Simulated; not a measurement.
## Single-point calculation of FeO (part 1 of 2)

FeO (2 atoms in the cell), computed with DFT LDA+U+J, scalar-relativistic, plane waves, PAW, U = 3 eV, J = 0.7 eV on Fe atom 1 d, spin-polarised.

The structure was built on a prototype by a generator; it need not be a known phase. It belongs to a series of runs on one base structure; here: ferromagnetic start, free, default search. Figures and captions count atoms from 1; the log counts them from 0 in places.

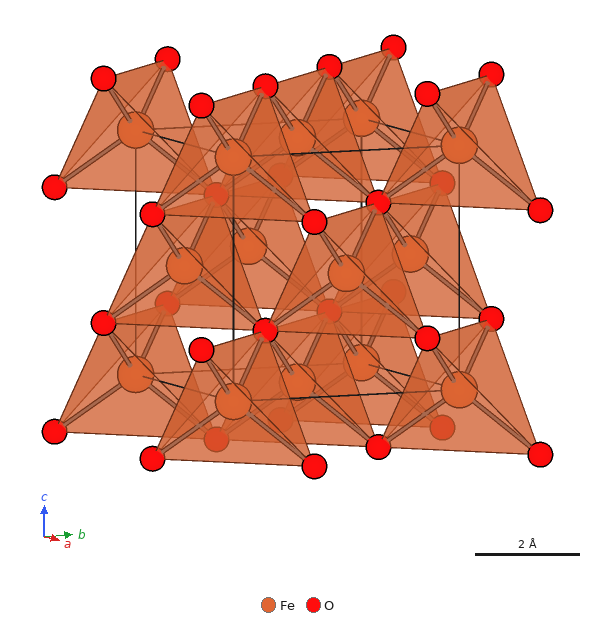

The input geometry (polyhedral view of the cell 4 times as large as that of the calculation, set on its symmetry axes, seen slightly off an axis; polyhedra are completed across the faces of the cell).

Summary:

| quantity | value |
| --- | --- |
| outcome | converged |
| space group (tolerance 0.01 Å) | F-43m (216) |
| electrons treated | 22 |
| free energy | −4972.7822 eV |
| Fermi energy | 9.089 eV |
| gap on the k-point mesh | none (metallic) |
| net moment of the cell | 4.01 μB |
| integrated absolute moment | 4.01 μB |
| pressure | −14.70 GPa |
| largest force (length of the vector) | 0.228 eV/Å |
| hardware | 2 threads of Arm Neoverse V2, 24 GiB of memory available, shared host |
| wall time | 2.3 min (CPU time 4.6 min) |
| peak memory | 0.72 GiB |

Notes:

Warnings of the run: no lower state was ruled out. The cell is under a tension of 14.7 GPa at this level, so it is not at its volume of zero pressure.

Input:
```yaml
crystal:
  lattice:
    - [0.0, 2.38188308, 2.38188308]
    - [2.38188308, 0.0, 2.38188308]
    - [2.38188308, 2.38188308, 0.0]
  atoms:
    - { symbol: Fe, position: [0.0, 0.0, 0.0], spin: 4.0 }
    - { symbol: O, position: [0.25, 0.25, 0.25] }
basis:
  ecutwfc: 420
  ecutrho_ratio: 4
kpoints:
  mp_grid: { grid: [7, 7, 7] }
hamiltonian:
  xc: lda
  hubbard: { sites: [{ site: 0, l: d, u: 3.0, j: 0.7 }] }
scf:
  occupations: { method: gaussian, width: 0.05 }
output:
  forces: true
  stress: true
  eigenvalues: true
  populations: true
  hubbard: { sites: [{ site: 0, l: d }] }
magnetization:
  spin_polarized: true
```

Launched with:
```bash
dft run input.yaml --threads 2 --pin off --max-ram 3072MiB --backend cpu --events-out ev --progress --plain --runs-dir out
```

Log:
```
Fe: projections on atomic orbitals take those of the free atom [Ne] 3s2 3p6 3d6 4s2, of charge +0.00 (hamiltonian.pseudopotentials.projection_atoms); the dataset's partial waves leave at most 1.1e-6 of an orbital's norm unspanned inside its sphere
O: projections on atomic orbitals take those of the free atom [He] 2s2 2p4, of charge +0.00 (hamiltonian.pseudopotentials.projection_atoms); the dataset's partial waves leave at most 1.9e-8 of an orbital's norm unspanned inside its sphere
Engine: dft, aarch64-unknown-linux-gnu
Pseudopotentials: kind: paw
Pseudopotential: Fe, paw, valence charge 16, recommended cutoff 420 eV (normal), Fe.paw
Pseudopotential: O, paw, valence charge 6, recommended cutoff 420 eV (normal), O.paw
Functional definition: SPW92
  exchange = slater_x
  correlation = pw_c
Crystal: 2 atoms, lattice volume = 27.027 Å³
Basis set: ecut = 420 eV, 531 PW (Γ)
Bands: 17, of which v1, the nominal top of the filled ones, is band 11 counted from 1 (10 counted from 0)
Symmetry: 24 space group operations
Space group: F-43m (ITA 216), of the structure as read, at distance tolerance 3.0e-5 Å
Magnetic group: BNS 216.74 (UNI 1576), of the structure as read, at distance tolerance 3.0e-5 Å
k-points: 20 of 343 (time reversal used)
Non-local potential: Fe, projectors of the file, l = 0: 3, l = 1: 2, l = 2: 3, l = 3: 1
Non-local potential: O, projectors of the file, l = 0: 2, l = 1: 2, l = 2: 1
PAW form: soft (Blöchl's): semilocal exchange-correlation on the pseudo side does not see the compensation charge
PAW frozen core: Fe, regenerated for the run's functional, and the local potential with it (the file was generated under x = pbe(κ = 0.804, μ = 0.2195149727645171), c = pbe(β = 0.06672455060314922))
PAW frozen core: O, regenerated for the run's functional, and the local potential with it (the file was generated under x = pbe(κ = 0.804, μ = 0.2195149727645171), c = pbe(β = 0.06672455060314922))
PAW one-centre angular grid: Fe, 590 points (default); XC on 64 Gauss nodes
PAW one-centre angular grid: O, 110 points (default); XC on 64 Gauss nodes
Initial density: superposition of atomic densities (chi_scale 0.1, normalization cell, long waves kept (reshape's long-wave potential 0.00 eV rms))
Starting moments: Σ|m| = 4 μB on 1 of 2 sites
Initial wavefunctions: pseudopotential atomic-orbital guess
Functional: x = slater, c = lda
SCF iter   1: F=—  HF=-4973.723613 eV  |F-HF|=—  |Δ(HF+E_count)|=         —  Δρ=1.38e-1 (↑5.43e-2 ↓1.38e-1)  dr2=8.93e0  dr2_m=4.72e-1  M=3.728 μB ∫|m|=3.728 μB  β_m=0.30  ethr=3.10e-3  ⟨swp⟩=5.7  Hψ=2976  notcnv=0
preconditioner: auto → none  [metal: Δε(μ)=0.017 eV  Ē_g=12.534 eV  σ=0.050 eV  W_gap=0.19  n_scr=8 (ndim 8)  ℏωp=26.7 eV  f_vac=0.000  D(μ)=5.50/eV (n_scr^D=112)  sad-step TF]
SCF iter   2: F=—  HF=-4972.583178 eV  |F-HF|=—  |Δ(HF+E_count)|=    1.14e0  Δρ=2.92e-2 (↑2.92e-2 ↓1.98e-2)  dr2=3.42e-1  dr2_m=6.68e-2  M=4.006 μB ∫|m|=4.010 μB  β_m=1.00  ethr=3.10e-3  ⟨swp⟩=3.0  Hψ=1733  notcnv=0  defer=52
SCF iter   3: F=—  HF=-4972.583708 eV  |F-HF|=—  |Δ(HF+E_count)|=   5.30e-4  Δρ=1.44e-2 (↑1.44e-2 ↓1.22e-2)  dr2=8.66e-2  dr2_m=3.38e-3  M=4.010 μB ∫|m|=4.026 μB  β_m=1.00  ethr=1.55e-3  ⟨swp⟩=2.1  Hψ=1190  notcnv=0  defer=46
SCF iter   4: F=—  HF=-4972.627848 eV  |F-HF|=—  |Δ(HF+E_count)|=   4.41e-2  Δρ=9.21e-3 (↑6.76e-3 ↓9.21e-3)  dr2=1.68e-2  dr2_m=2.77e-3  M=4.052 μB ∫|m|=4.068 μB  β_m=1.00  ethr=3.94e-4  ⟨swp⟩=2.4  Hψ=1013  notcnv=0  defer=46
SCF iter   5: F=—  HF=-4972.663386 eV  |F-HF|=—  |Δ(HF+E_count)|=   3.55e-2  Δρ=2.78e-3 (↑1.34e-3 ↓2.78e-3)  dr2=2.30e-3  dr2_m=2.54e-4  M=4.054 μB ∫|m|=4.072 μB  β_m=1.00  ethr=7.65e-5  ⟨swp⟩=2.0  Hψ=1213  notcnv=0  defer=46
SCF iter   6: F=—  HF=-4972.680725 eV  |F-HF|=—  |Δ(HF+E_count)|=   1.73e-2  Δρ=2.29e-3 (↑1.17e-3 ↓2.29e-3)  dr2=2.35e-3  dr2_m=1.13e-4  M=4.061 μB ∫|m|=4.080 μB  β_m=0.30  ethr=1.05e-5  ⟨swp⟩=2.4  Hψ=1207  notcnv=0  defer=46
Mixer restart at iter 6: flushing history
spin-set hold released at iteration 6 (site moments contracting): the magnetisation degrees of freedom join the quasi-Newton model from the next iteration; the mixer history was flushed
SCF iter   7: F=—  HF=-4972.690370 eV  |F-HF|=—  |Δ(HF+E_count)|=   9.64e-3  Δρ=2.04e-3 (↑4.40e-4 ↓2.04e-3)  dr2=3.99e-4  dr2_m=1.90e-4  M=4.057 μB ∫|m|=4.076 μB  β_m=0.62  ethr=1.05e-5  ⟨swp⟩=2.2  Hψ=858  notcnv=0  defer=46
SCF iter   8: F=—  HF=-4972.714481 eV  |F-HF|=—  |Δ(HF+E_count)|=   2.41e-2  Δρ=1.13e-2 (↑4.76e-3 ↓1.13e-2)  dr2=5.50e-2  dr2_m=3.61e-3  M=4.087 μB ∫|m|=4.116 μB  β_m=0.19  ethr=1.82e-6  ⟨swp⟩=2.4  Hψ=1360  notcnv=0  defer=46  recentre
SCF iter   9: F=—  HF=-4972.701683 eV  |F-HF|=—  |Δ(HF+E_count)|=   1.28e-2  Δρ=2.70e-3 (↑3.96e-4 ↓2.70e-3)  dr2=4.03e-4  dr2_m=4.27e-4  M=4.062 μB ∫|m|=4.083 μB  β_m=0.31  ethr=1.82e-6  ⟨swp⟩=2.1  Hψ=1561  notcnv=0  defer=51
SCF iter  10: F=—  HF=-4972.713049 eV  |F-HF|=—  |Δ(HF+E_count)|=   1.14e-2  Δρ=2.54e-3 (↑4.51e-4 ↓2.54e-3)  dr2=2.80e-4  dr2_m=4.54e-4  M=4.072 μB ∫|m|=4.096 μB  β_m=0.86  ethr=1.82e-6  ⟨swp⟩=2.0  Hψ=1079  notcnv=0  defer=51
SCF iter  11: F=—  HF=-4972.714518 eV  |F-HF|=—  |Δ(HF+E_count)|=   1.47e-3  Δρ=2.48e-3 (↑4.70e-4 ↓2.48e-3)  dr2=7.63e-4  dr2_m=4.00e-4  M=4.073 μB ∫|m|=4.097 μB  β_m=0.69  ethr=1.27e-6  ⟨swp⟩=2.0  Hψ=1167  notcnv=0  defer=51
SCF iter  12: F=—  HF=-4972.716732 eV  |F-HF|=—  |Δ(HF+E_count)|=   2.21e-3  Δρ=9.65e-4 (↑4.47e-4 ↓9.65e-4)  dr2=1.17e-4  dr2_m=6.34e-5  M=4.074 μB ∫|m|=4.100 μB  β_m=0.57  ethr=1.27e-6  ⟨swp⟩=2.6  Hψ=1161  notcnv=0  defer=48
SCF iter  13: F=—  HF=-4972.717278 eV  |F-HF|=—  |Δ(HF+E_count)|=   5.47e-4  Δρ=2.80e-4 (↑5.82e-5 ↓2.80e-4)  dr2=1.27e-5  dr2_m=5.83e-6  M=4.074 μB ∫|m|=4.100 μB  β_m=0.74  ethr=5.33e-7  ⟨swp⟩=2.5  Hψ=1053  notcnv=0  defer=48
SCF iter  14: F=—  HF=-4972.717286 eV  |F-HF|=—  |Δ(HF+E_count)|=   7.69e-6  Δρ=2.04e-4 (↑2.43e-5 ↓2.04e-4)  dr2=9.22e-6  dr2_m=2.87e-6  M=4.073 μB ∫|m|=4.099 μB  β_m=0.87  ethr=5.77e-8  ⟨swp⟩=1.7  Hψ=842  notcnv=0  defer=48
iter 15 met the thresholds in force, and the SCF goes on: an eigenvalue changes by 0.66 meV, over its tolerance of 0.50 meV (output.eigenvalues, Limitations)
SCF iter  15: F=-4972.717287 eV  HF=-4972.717287 eV  |F-HF|=2.29e-9  |Δ(HF+E_count)|=   5.92e-7  Δρ=1.07e-5 (↑3.87e-6 ↓1.07e-5)  dr2=1.58e-8  dr2_m=1.21e-8  M=4.073 μB ∫|m|=4.099 μB  β_m=0.90  ethr=4.55e-10  ⟨swp⟩=6.0  Hψ=3255  notcnv=0
SCF iter  16: F=-4972.717287 eV  HF=-4972.717287 eV  |F-HF|=8.91e-11  |Δ(HF+E_count)|=   1.74e-8  Δρ=1.03e-6 (↑6.91e-7 ↓1.03e-6)  dr2=2.09e-10  dr2_m=1.37e-10  M=4.073 μB ∫|m|=4.099 μB  ethr=7.18e-11  ⟨swp⟩=2.0  Hψ=1835  notcnv=0
SCF 1 converged in 16 iterations: F = -4972.717287 eV  dr2 = 2.09e-10
  greatest PAW one-centre occupation: 1.005 electrons in one spin orbital (limit 2), on the Fe atom at site 0 (counted from 0), in its partial waves of l = 1
Symmetry: 6 space group operations
k-points: 44 of 343 (time reversal used)
Initial density: read from a saved state, or passed on in memory by an earlier SCF of this step, an earlier step, the calling program or the single point that the run made first
Starting moments: Σ|m| = 4 μB on 1 of 2 sites; this step starts from the density that it was given
SCF iter   1: F=—  HF=-4972.576458 eV  |F-HF|=—  |Δ(HF+E_count)|=         —  Δρ=5.31e-2 (↑9.16e-4 ↓5.31e-2)  dr2=1.82e-1  dr2_m=1.77e-1  M=4.047 μB ∫|m|=4.058 μB  ethr=4.55e-6  ⟨swp⟩=1.0  Hψ=10438  notcnv=0
preconditioner: auto → none  [insulator: Δε(μ)=0.060 eV  Ē_g=12.539 eV  σ=0.050 eV  W_gap=0.58  n_scr=8 (ndim 8)  ℏωp=26.7 eV  f_vac=0.028  D(μ)=0.83/eV (n_scr^D=8)  ε∞_Penn≈5.5]
SCF iter   2: F=—  HF=-4972.727578 eV  |F-HF|=—  |Δ(HF+E_count)|=         —  Δρ=4.53e-3 (↑3.82e-3 ↓4.53e-3)  dr2=9.31e-3  dr2_m=3.72e-4  M=4.059 μB ∫|m|=4.077 μB  ethr=4.55e-6  ⟨swp⟩=1.0  Hψ=7836  notcnv=0
SCF iter   3: F=—  HF=-4972.726024 eV  |F-HF|=—  |Δ(HF+E_count)|=   1.55e-3  Δρ=1.06e-3 (↑4.92e-4 ↓1.06e-3)  dr2=2.37e-4  dr2_m=5.20e-5  M=4.053 μB ∫|m|=4.071 μB  ethr=4.55e-6  ⟨swp⟩=1.0  Hψ=4640  notcnv=0
SCF iter   4: F=—  HF=-4972.726175 eV  |F-HF|=—  |Δ(HF+E_count)|=   1.50e-4  Δρ=3.87e-5 (↑3.47e-5 ↓3.87e-5)  dr2=7.41e-7  dr2_m=2.30e-8  M=4.053 μB ∫|m|=4.073 μB  ethr=1.08e-6  ⟨swp⟩=1.0  Hψ=3344  notcnv=0
SCF iter   5: F=-4972.726175 eV  HF=-4972.726175 eV  |F-HF|=4.82e-9  |Δ(HF+E_count)|=   5.86e-7  Δρ=4.32e-6 (↑4.32e-6 ↓2.58e-6)  dr2=6.23e-9  dr2_m=7.66e-10  M=4.054 μB ∫|m|=4.073 μB  ethr=4.55e-10  ⟨swp⟩=1.0  Hψ=4079  notcnv=0
SCF iter   6: F=-4972.726175 eV  HF=-4972.726175 eV  |F-HF|=4.83e-9  |Δ(HF+E_count)|=  3.27e-11  Δρ=4.31e-6 (↑4.31e-6 ↓2.57e-6)  dr2=6.24e-9  dr2_m=7.51e-10  M=4.054 μB ∫|m|=4.073 μB  ethr=2.83e-11  ⟨swp⟩=1.0  Hψ=5058  notcnv=0
SCF 2 converged in 6 iterations: F = -4972.726175 eV  dr2 = 6.24e-9
Symmetry: 4 space group operations
k-points: 64 of 343 (time reversal used)
SCF iter   1: F=—  HF=-4972.572806 eV  |F-HF|=—  |Δ(HF+E_count)|=         —  Δρ=5.28e-2 (↑1.11e-3 ↓5.28e-2)  dr2=1.79e-1  dr2_m=1.75e-1  M=4.041 μB ∫|m|=4.047 μB  ethr=4.55e-6  ⟨swp⟩=1.0  Hψ=15190  notcnv=0
preconditioner: auto → none  [metal: Δε(μ)=0.028 eV  Ē_g=12.538 eV  σ=0.050 eV  W_gap=0.29  n_scr=8 (ndim 8)  ℏωp=26.7 eV  f_vac=0.028  D(μ)=0.90/eV (n_scr^D=8)]
SCF iter   2: F=—  HF=-4972.723163 eV  |F-HF|=—  |Δ(HF+E_count)|=         —  Δρ=6.00e-3 (↑1.76e-3 ↓6.00e-3)  dr2=3.71e-3  dr2_m=1.65e-3  M=4.053 μB ∫|m|=4.071 μB  ethr=4.55e-6  ⟨swp⟩=1.0  Hψ=12004  notcnv=0
SCF iter   3: F=—  HF=-4972.729173 eV  |F-HF|=—  |Δ(HF+E_count)|=   6.01e-3  Δρ=7.10e-4 (↑6.16e-4 ↓7.10e-4)  dr2=2.61e-4  dr2_m=2.46e-5  M=4.053 μB ∫|m|=4.073 μB  ethr=4.55e-6  ⟨swp⟩=1.0  Hψ=6812  notcnv=0
SCF iter   4: F=—  HF=-4972.729687 eV  |F-HF|=—  |Δ(HF+E_count)|=   5.15e-4  Δρ=1.99e-4 (↑5.44e-5 ↓1.99e-4)  dr2=6.70e-6  dr2_m=2.29e-6  M=4.053 μB ∫|m|=4.070 μB  ethr=1.19e-6  ⟨swp⟩=1.0  Hψ=5050  notcnv=0
SCF iter   5: F=—  HF=-4972.729724 eV  |F-HF|=—  |Δ(HF+E_count)|=   3.65e-5  Δρ=4.46e-5 (↑2.59e-5 ↓4.46e-5)  dr2=1.39e-7  dr2_m=2.66e-7  M=4.052 μB ∫|m|=4.070 μB  ethr=3.04e-8  ⟨swp⟩=1.0  Hψ=6352  notcnv=0
SCF iter   6: F=—  HF=-4972.729732 eV  |F-HF|=—  |Δ(HF+E_count)|=   8.21e-6  Δρ=1.59e-5 (↑1.59e-5 ↓8.56e-6)  dr2=7.14e-8  dr2_m=7.21e-9  M=4.052 μB ∫|m|=4.070 μB  ethr=4.55e-10  ⟨swp⟩=1.0  Hψ=7378  notcnv=0
SCF iter   7: F=-4972.729733 eV  HF=-4972.729733 eV  |F-HF|=2.72e-9  |Δ(HF+E_count)|=   7.31e-7  Δρ=4.19e-6 (↑4.13e-6 ↓4.19e-6)  dr2=7.53e-9  dr2_m=1.84e-9  M=4.052 μB ∫|m|=4.070 μB  ethr=3.25e-10  ⟨swp⟩=1.0  Hψ=6327  notcnv=0
SCF iter   8: F=-4972.729733 eV  HF=-4972.729733 eV  |F-HF|=2.72e-9  |Δ(HF+E_count)|=  9.09e-12  Δρ=4.19e-6 (↑4.13e-6 ↓4.19e-6)  dr2=7.54e-9  dr2_m=1.84e-9  M=4.052 μB ∫|m|=4.070 μB  ethr=3.42e-11  ⟨swp⟩=1.0  Hψ=7095  notcnv=0
SCF 3 converged in 8 iterations: F = -4972.729733 eV  dr2 = 7.54e-9
iter 1 solved again at ethr=2.13e-8 eV; its pass at ethr=3.10e-3 eV (dr2=4.69e-6 eV) is discarded
SCF iter   1: F=—  HF=-4972.729733 eV  |F-HF|=—  |Δ(HF+E_count)|=         —  Δρ=4.14e-6 (↑4.14e-6 ↓4.03e-6)  dr2=6.57e-9  dr2_m=1.91e-9  M=4.052 μB ∫|m|=4.070 μB  β_m=0.30  ethr=2.13e-8  ⟨swp⟩=3.0  Hψ=15534  notcnv=0
preconditioner: auto → none  [metal: Δε(μ)=0.013 eV  Ē_g=12.451 eV  σ=0.050 eV  W_gap=0.14  n_scr=8 (ndim 8)  ℏωp=26.7 eV  f_vac=0.030  D(μ)=2.23/eV (n_scr^D=26)]
SCF iter   2: F=-4972.729733 eV  HF=-4972.729733 eV  |F-HF|=2.11e-9  |Δ(HF+E_count)|=  5.64e-10  Δρ=4.29e-6 (↑2.23e-6 ↓4.29e-6)  dr2=1.36e-9  dr2_m=1.92e-9  M=4.052 μB ∫|m|=4.070 μB  ethr=2.99e-11  ⟨swp⟩=5.0  Hψ=7624  notcnv=0
SCF 4 converged in 2 iterations: F = -4972.729733 eV  dr2 = 1.36e-9
Symmetry: 2 space group operations
k-points: 100 of 343 (time reversal used)
Initial wavefunctions: those read from a saved state, or passed on in memory by an earlier step or the calling program
iter 1 solved again at ethr=6.16e-12 eV; its pass at ethr=4.55e-6 eV (dr2=1.36e-9 eV) is discarded
```
